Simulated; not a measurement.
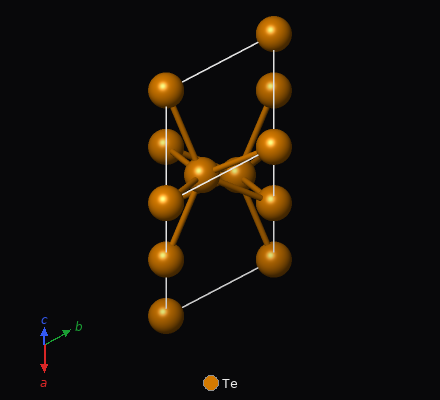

The structure, seen along [101]; the drawing may span several cells.

Given this structure, the end point of a relaxation with the program, DFT, LDA (PW92), plane waves (420 eV) with PAW, scalar-relativistic; the starting structure was generated, so it need not be a known form of this composition, written in its standard cell:

```cif
data_structure
_symmetry_space_group_name_H-M 'P 1'
_symmetry_Int_Tables_number 1
_cell_length_a 3.9889
_cell_length_b 3.9889
_cell_length_c 8.5399
_cell_angle_alpha 90.000
_cell_angle_beta 90.000
_cell_angle_gamma 120.000
_cell_volume 117.68
loop_
_atom_site_label
_atom_site_type_symbol
_atom_site_fract_x
_atom_site_fract_y
_atom_site_fract_z
_atom_site_occupancy
Te1 Te 0.00000 0.00000 0.00000 1
Te2 Te 0.00000 0.00000 0.50000 1
Te3 Te 0.33333 0.66667 0.25000 1
Te4 Te 0.66667 0.33333 0.75000 1
```

Predict the [101] zone-axis pattern (200 kV, kinematic, B = 0.5 Å²).

Answer. The spots form a centred rectangular net whose two shortest vectors correspond to d = 3.45 Å and 3.20 Å, 62.4° apart. They are 0 1 0 and 1 0 -1. The pattern has symmetry 2mm. A glide plane extinguishes reflections such as 1 1 -1, 1 -2 -1; reflections such as 3 -3 -3, 3 0 -3 are allowed by the space group but vanish because the atoms sit on special positions; reflections such as 2 -1 -2 are allowed by the space group alone, but for these atoms absent or too weak to see.

Strongest reflections with d > 1.06 Å, one of each family (|F|² from tabulated Gaussian fits of the electron scattering factors, times a small damping for the curvature of the Ewald sphere):

```csv
hkl,d (Å),I (strongest = 100)
1 0 -1,3.202,100
2 0 -2,1.601,83
0 3 0,1.151,64
2 1 -2,1.249,45
0 1 0,3.454,37
1 2 -1,1.291,16
```

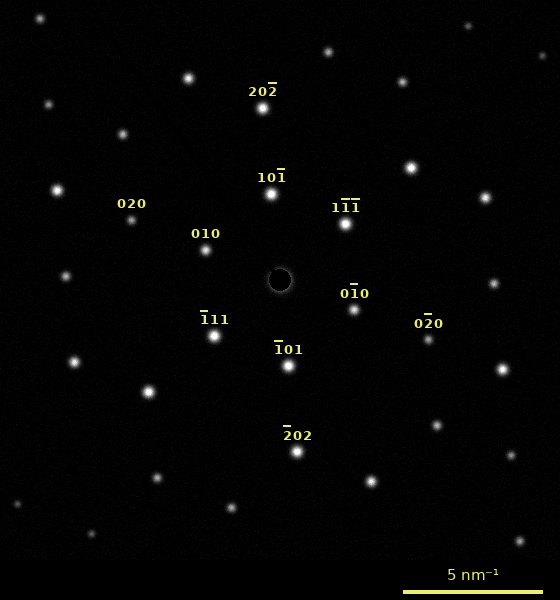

Calculated pattern, seen from the source side with [101] pointing towards the source.

The run behind this (4 atoms in its input) needed 34 s on 2 threads of Arm Neoverse V2. The command was `dft run input.yaml --threads 2 --pin off --max-ram 5120MiB --backend cpu --events-out ev --progress --plain --runs-dir out`. The host was shared, and the program was a development build.
